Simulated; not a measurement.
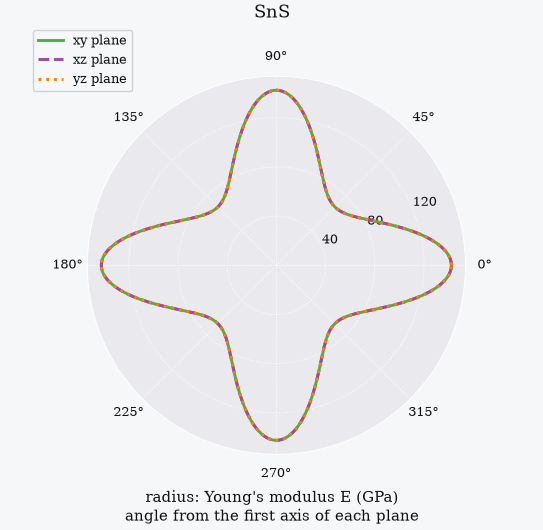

Young's modulus as a function of direction in the xy, xz and yz planes for SnS, space group Fm-3m (No. 225) (cell built by us, not taken from a database).

Over all directions E runs from 57 to 142 GPa, a ratio of 2.5. E is 142 GPa along x, y and z alike, and 57 GPa along the body diagonal x + y + z. The Hill averages are K = 60 GPa and G = 34 GPa, Poisson's ratio 0.26; K/G = 1.78.

How it was computed, with an electronic-structure code: elastic stress-strain coefficients at zero temperature from small strains of the given cell, Voigt order xx yy zz yz xz xy, Cartesian axes of the cell vectors; plane waves with PAW datasets, Γ-centred k mesh. Level: HSE06, no spin polarisation.

wave cutoff 420 eV; k mesh 8×8×8; occupations fixed; ions relaxed; strain amplitude 0.002.

Starting cell:
```xyz
2
Lattice="0.0000 2.8966 2.8966 2.8966 0.0000 2.8966 2.8966 2.8966 0.0000" Properties=species:S:1:pos:R:3 pbc="T T T"
Sn    0.0000    0.0000    0.0000
S     2.8966    2.8966    2.8966
```

Caveats: a crossing between the sampled k points may be missed; cell is a saddle point at the zone centre.

Run time: the HSE06 elastic-constant run behind this (2 atoms in its input) needed 2 min of wall time on 4 threads of Intel Xeon 6975P-C (Granite Rapids), with a peak memory of 3.6 GiB. The host was shared, so the time is rough. The program was a development build.
